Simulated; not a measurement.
System: La4Ti4HO12 (cell with a defect).

```
La Ti O H
1.0
    -3.95353    3.95353    3.95353
     3.95353   -3.95353    3.95353
     3.95353    3.95353   -3.95353
La Ti O H
4 4 12 1
Direct
  0.94315 0.94136 0.00116
  0.47703 0.47530 0.00117
  0.52750 0.02578 0.50115
  0.02744 0.52573 0.50117
  0.50101 0.49930 0.49608
  0.00610 0.00433 0.50620
  0.00613 0.49928 0.00120
  0.50105 0.00431 0.00111
  0.58071 0.29724 0.28283
  0.95939 0.71458 0.24421
  0.01729 0.29724 0.71943
  0.47331 0.71458 0.75810
  0.22406 0.22118 0.43629
  0.78780 0.78715 0.56601
  0.78781 0.22116 0.00003
  0.22407 0.78714 0.00226
  0.71750 0.47214 0.75757
  0.29790 0.01402 0.71902
  0.29795 0.57844 0.28340
  0.71749 0.95930 0.24472
  0.20901 0.20745 0.00126
```

Built by placing these elements on a known structure type; computed without spin polarisation.

Theory: DFT PBE, scalar-relativistic, plane waves, PAW.

Predict the valence pseudo-density and electron localisation function between the atoms.

Answer. Ti–O (1.99 Å): the density is about 0.64 e/Å³ at the midpoint; the ELF peaks at about 0.80 in the valence shell of O, 0.6 Å from its nucleus, and is about 0.20 at the midpoint: no shared electron pair shows on this line.
La–H (2.10 Å): ρ is about 0.75 e/Å³ halfway; the ELF climbs to about 1 towards the hydrogen.
La–O (2.48 Å): ρ at the midpoint is about 0.4 e/Å³, with its minimum of 0.36 e/Å³ about 1.4 Å from La; the ELF is about 0.20 at the midpoint (no shared electron pair shows on this line).
Ti–O (2.03 Å): ρ is about 0.57 e/Å³ halfway; the ELF peaks at about 0.85 in the valence shell of O, 0.6 Å from its nucleus, and is about 0.15 at the midpoint: no shared electron pair shows on this line.

Does the calculation give a band gap?

Answer. It has no gap at the Fermi level in this calculation.

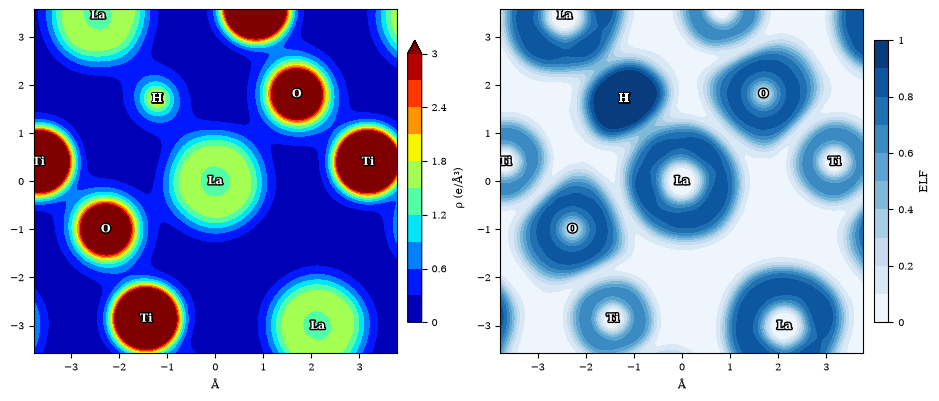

Computed valence pseudo-density and electron localisation function on the (11̄0) plane of the calculation cell, in this order. 

Cost: the PBE relaxation behind this (21 atoms in its input) took 2.8 min of wall time on 8 threads of Arm Neoverse V2, with a peak memory of 1.7 GiB. Command: `dft run input.yaml --threads 8 --pin off --max-ram 14336MiB --backend cpu --events-out ev --progress --plain --runs-dir out`. The host was shared with other jobs. The program was a development build.
